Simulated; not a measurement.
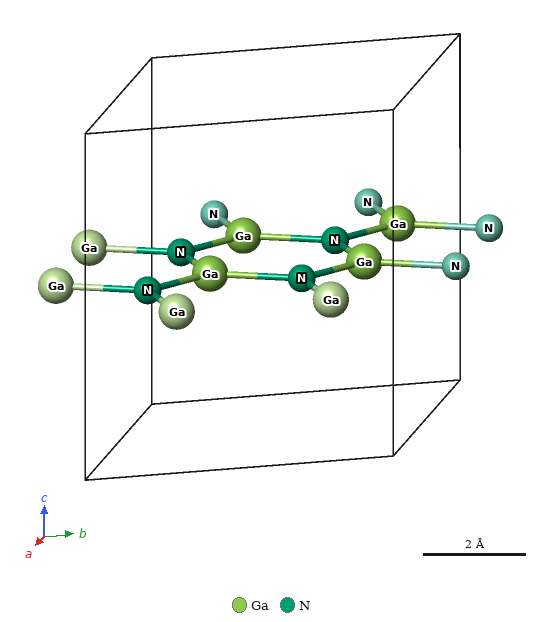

*The structure (ball-and-stick view of the 2 × 2 repeat of the cell, with the vacuum cut short, seen slightly off an axis; neighbours outside the cell are drawn fainter). An atom can appear more than once, as a periodic image.*

## Single-point calculation, with input and output: GaN

System: GaN (slab, 2 atoms in the cell).
Method: DFT, PBEsol, plane waves, PAW, no spin polarisation.

Some settings of this run were made unusual or wrong on purpose.

### Input file
```yaml
crystal:
  lattice:
    - [3.1825416524, -2.924e-07, 0.0]
    - [-1.591270573, 2.7561620657, 0.0]
    - [0.0, 0.0, 23.8]
  atoms:
    - { symbol: Ga, position: [0.3333333333, 0.6666666667, 0.3781512605] }
    - { symbol: "N", position: [0.6666666667, 0.3333333333, 0.3781512605] }
  periodic: [true, true, false]
basis:
  ecutwfc: 420
kpoints:
  mp_grid: { grid: [12, 12, 1] }
hamiltonian:
  xc: pbesol
scf:
  occupations: { method: gaussian, width: 0.02 }
  convergence: { dr2_threshold: 1.0e-14 }
  max_iter: 50
output:
  forces: true
  eigenvalues: true
  stress: true
```

Machine: 4 threads of Intel Xeon @ 2.50GHz (Skylake/Cascade Lake), 32 GiB of memory available, shared host.

Launched with:
```bash
dft run input.yaml --threads 4 --pin off --max-ram 11264MiB --backend cpu --events-out ev --progress --plain --runs-dir out
```

### What the program printed
```
Engine: dft, x86_64-unknown-linux-gnu
Pseudopotentials: kind: paw
Pseudopotential: Ga, paw, valence charge 13, recommended cutoff 420 eV (normal), Ga.paw
Pseudopotential: N, paw, valence charge 5, recommended cutoff 420 eV (normal), N.paw
Functional definition: PBEsol
  exchange = pbesol_x
  correlation = pbesol_c
Crystal: 2 atoms, lattice volume = 208.764 Å³
Basis set: ecut = 420 eV, 4075 PW (Γ), exchange–correlation on 48×48×320 points (8 copies of the dense FFT grid, shifted against one another)
Bands: 13, of which v1, the nominal top of the filled ones, is band 9 counted from 1 (8 counted from 0)
Symmetry: 12 space group operations
Space group: P-6m2 (ITA 187), of the structure as read, at distance tolerance 5.9e-5 Å
k-points: 19 of 144 (time reversal used)
Non-local potential: Ga, projectors of the file, l = 0: 2, l = 1: 2, l = 2: 3, l = 3: 1
Non-local potential: N, projectors of the file, l = 0: 2, l = 1: 2, l = 2: 1
PAW form: soft (Blöchl's): semilocal exchange-correlation on the pseudo side does not see the compensation charge
PAW frozen core: Ga, regenerated for the run's functional, and the local potential with it (the file was generated under x = pbe(κ = 0.804, μ = 0.2195149727645171), c = pbe(β = 0.06672455060314922))
PAW frozen core: N, regenerated for the run's functional, and the local potential with it (the file was generated under x = pbe(κ = 0.804, μ = 0.2195149727645171), c = pbe(β = 0.06672455060314922))
PAW one-centre angular grid: Ga, 590 points (default); XC on 64 Gauss nodes
PAW one-centre angular grid: N, 110 points (default); XC on 64 Gauss nodes
Initial density: superposition of atomic densities (neutral atoms: chi_scale 0, normalization atom), corrected by the library's trained network
Initial wavefunctions: pseudopotential atomic-orbital guess
Functional: x = pbesol(κ = 0.804, μ = 0.12345679012345678), c = pbesol(β = 0.046)
SCF iter   1: F=—  HF=-4121.969235 eV  |F-HF|=—  |Δ(HF+E_count)|=         —  Δρ=5.08e-3  dr2=5.48e-2  ethr=1.77e-3  ⟨swp⟩=8.1  Hψ=1828  notcnv=0
preconditioner: auto → none  [insulator: Δε(μ)=2.168 eV  Ē_g=16.047 eV  σ=0.020 eV  W_gap=1.00  n_scr=12 (ndim 8)  ℏωp=10.9 eV  f_vac=0.819  D(μ)=0.00/eV (n_scr^D=0)  ε∞_Penn≈1.5]
SCF iter   2: F=—  HF=-4121.962629 eV  |F-HF|=—  |Δ(HF+E_count)|=   6.61e-3  Δρ=3.16e-3  dr2=2.26e-2  ethr=3.05e-4  ⟨swp⟩=3.5  Hψ=713  notcnv=0
SCF iter   3: F=—  HF=-4121.957167 eV  |F-HF|=—  |Δ(HF+E_count)|=   5.46e-3  Δρ=4.85e-4  dr2=3.86e-4  ethr=1.26e-4  ⟨swp⟩=2.9  Hψ=462  notcnv=0
SCF iter   4: F=—  HF=-4121.957501 eV  |F-HF|=—  |Δ(HF+E_count)|=   3.34e-4  Δρ=1.49e-4  dr2=3.54e-5  ethr=2.14e-6  ⟨swp⟩=3.2  Hψ=605  notcnv=0
SCF iter   5: F=—  HF=-4121.957503 eV  |F-HF|=—  |Δ(HF+E_count)|=   1.38e-6  Δρ=3.34e-5  dr2=1.65e-6  ethr=1.97e-7  ⟨swp⟩=2.4  Hψ=527  notcnv=0
SCF iter   6: F=—  HF=-4121.957494 eV  |F-HF|=—  |Δ(HF+E_count)|=   8.80e-6  Δρ=1.70e-5  dr2=3.98e-7  ethr=9.17e-9  ⟨swp⟩=3.2  Hψ=607  notcnv=0
SCF iter   7: F=—  HF=-4121.957494 eV  |F-HF|=—  |Δ(HF+E_count)|=   3.11e-7  Δρ=4.81e-6  dr2=3.10e-8  ethr=2.21e-9  ⟨swp⟩=3.2  Hψ=537  notcnv=0
SCF iter   8: F=—  HF=-4121.957494 eV  |F-HF|=—  |Δ(HF+E_count)|=   9.91e-9  Δρ=5.23e-7  dr2=3.70e-10  ethr=1.72e-10  ⟨swp⟩=2.2  Hψ=445  notcnv=0
SCF iter   9: F=—  HF=-4121.957494 eV  |F-HF|=—  |Δ(HF+E_count)|=  1.05e-10  Δρ=3.01e-8  dr2=1.37e-12  ethr=2.06e-12  ⟨swp⟩=2.9  Hψ=480  notcnv=0
SCF iter  10: F=—  HF=-4121.957494 eV  |F-HF|=—  |Δ(HF+E_count)|=  1.82e-12  Δρ=4.00e-9  dr2=1.36e-14  ethr=7.62e-15 (applied; sched 1.00e-12)  ⟨swp⟩=3.2  Hψ=647  notcnv=0
SCF iter  11: F=-4121.957494 eV  HF=-4121.957494 eV  |F-HF|=5.46e-12  |Δ(HF+E_count)|=  1.00e-11  Δρ=6.03e-10  dr2=4.62e-16  ethr=1.00e-12  ⟨swp⟩=7.0  Hψ=1182  notcnv=0
SCF 1 converged in 11 iterations: F = -4121.957494 eV  dr2 = 4.62e-16
  greatest PAW one-centre occupation: 0.996 electrons in one spin orbital (limit 2), on the Ga atom at site 0 (counted from 0), in its partial waves of l = 2
```

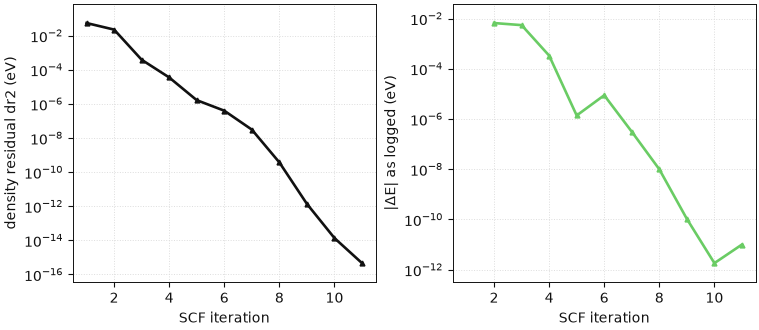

*Convergence of the self-consistent field: density residual dr2 and size of the energy change against the SCF iteration.*

The residual falls at every step.

```
SCF converged after 11 iterations
Free energy (F): -4121.957494 eV
Harris-Foulkes:  -4121.957494 eV  (|F-HF|=5.46e-12)
Internal energy: -4121.957494 eV  (E = F + TS)
E sigma→0 (E₀):  -4121.957494 eV
Fermi energy:    -4.227805 eV
--- Per-component energies (eV) ---
  E_band       = -271.036784
  E_kinetic    = 244.934914
  E_local      = -20137.270016  (includes V_loc(G=0)·N_el)
  E_nonlocal   = 474.103859
  E_hartree    = 9856.563684
  E_xc         = -126.710763
  E_vxc        = -132.370116  (∫ρ·V_xc dr)
  E_paw        = -2073.958363  (= ΣΔE_a)
  E_vpaw       = -433.562731  (= ΣTr[D̂ρ^β])
  E_aug_tail   = -0.000063  (compensation charges beyond the density's cutoff)
  E_ewald      = 7639.488177
  E_core_change = 0.891077  (= ΣΔE_core)
  E_smearing   = -0.000000  (= −TS)
  E_closure    = -0.000000  (closes the sum)
  Σ components = -4121.957494   (vs F -4121.957494, Δ=0.00e0)
--- Forces (eV/Å), atoms counted from 1 ---
  atom   1  Ga    -0.00000000    -0.00000000     0.00000000
  atom   2  N     -0.00000000     0.00000000    -0.00000000
  max |Σ_I F_I| component: 1.11e-16 eV/Å
--- 2D stress c σ (N/m, compression-positive) ---
        0.001302      -0.000000       0.000000
       -0.000000       0.001302       0.000000
        0.000000       0.000000       0.000000
  P = ½ c Tr σ = 0.0013 N/m
--- Band table (eV; the first three rows and the last of 19) ---
  k-point 0: bands = ["-20.7635", "-18.7836", "-18.7836", "-18.4849", "-18.4849", "-17.7964", "-8.0729", "-5.6390", "-5.6390", "-3.0631", "-0.4656 (-0.4694°)", "-0.0838", "0.5932"]
  k-point 1: bands = ["-20.7075", "-18.7854", "-18.7625", "-18.4943", "-18.4862", "-17.7609", "-7.9593", "-6.2636", "-5.7882", "-2.6155", "-0.3692 (-0.3722°)", "0.0897", "0.7054"]
  k-point 2: bands = ["-20.5589", "-18.7829", "-18.7039", "-18.5195", "-18.4899", "-17.6481", "-7.6301", "-7.5210", "-6.1727", "-1.8347", "-0.1219 (-0.1231°)", "0.5646", "1.0293"]
  k-point 18: bands = ["-19.9951", "-18.7138", "-18.5985", "-18.5419", "-18.4548", "-16.2150", "-11.0184", "-9.7911", "-5.3926", "-0.2753", "2.1987", "3.5261", "4.0467"]
  ° read free of the cell's end (the report's vacuum.weakly_bound_levels)
```

### What the run reported

```tsv
quantity	value
outcome	converged
electrons treated	18
free energy	−4121.9575 eV
Fermi energy	−4.228 eV
gap on the k-point mesh	2.33 eV
largest force (length of the vector)	under 0.001 eV/Å
wall time	2.3 s (CPU time 7.7 s)
peak memory	0.49 GiB
```

### Remarks

A setting was made wrong on purpose: an extremely tight threshold (`scf.convergence.dr2_threshold`). The threshold was met all the same, at the cost of more iterations.
